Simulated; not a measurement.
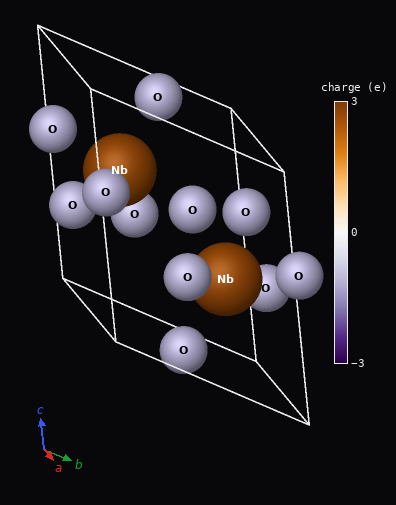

The crystal in a spheres-only representation, seen slightly off an axis. Lines trace the edges of the simulation cell. The atoms of this Nb₂O₅ cell are coloured by their Bader charge.

All computed values are from DFT PBE, scalar-relativistic, plane waves, PAW. Settings: 420 eV cutoff, a 6×6×6 mesh of k-points, Gaussian smearing of 0.02 eV, no spin polarisation.

Question: What do the colours say about charge transfer?

Answer: Most positive: Nb; most negative: O. Charges: about Nb +2.7 e; O -1.1 e.

The cell started as a structure type filled with these elements by a generator (whether the compound takes this form wasn't checked). Earlier steps of the study may have refined or changed the cell and positions. It went into a calculation with the program.

Time and hardware: the PBE single point behind this (7 atoms in its input) needed 4.2 min (wall time) on one thread of Arm Neoverse V1, with a peak memory of 0.82 GiB. The host was shared, so the time is rough. The program was a development build.
